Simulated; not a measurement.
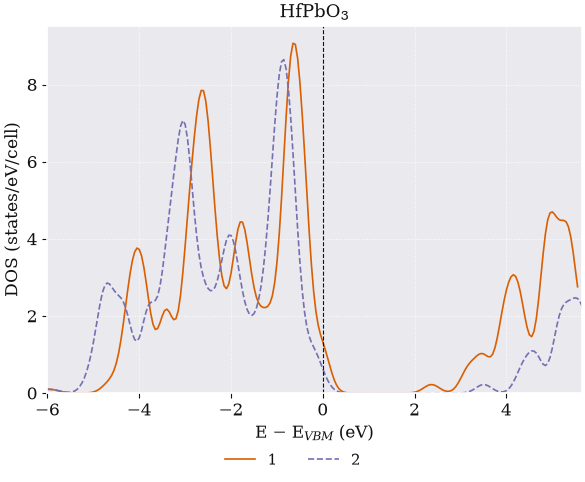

Total densities of states of HfPbO3, space group Pm-3m, 5 atoms in the cell, cubic perovskite type, by two methods on the same cell. The curves are built from the levels of the k mesh with Gaussians 0.4 eV wide, which also blur the band edges. Each is counted from its own valence-band top.

Which curve is which? The methods: HSE06, PBEsol.

Answer. 1 is PBEsol; 2 is HSE06. PBEsol gives a gap of 2.37 eV and HSE06 gives a gap of 3.50 eV.

Settings. PBEsol: DFT, PBEsol, plane waves, PAW, no spin polarisation, 4×4×4 k mesh, 420 eV cutoff. HSE06: DFT, HSE06, plane waves, PAW, no spin polarisation, 4×4×4 k mesh, 420 eV cutoff.

Spin-orbit coupling is left out, which matters for Pb and Hf.

Wall time of the runs with 5 atoms in the input: PBEsol single point, 1.4 s; HSE06 single point, 30 s. They ran on 4 threads of Arm Neoverse N1. Each time covers all that its run computed. The hosts were shared, and the program was a development build.
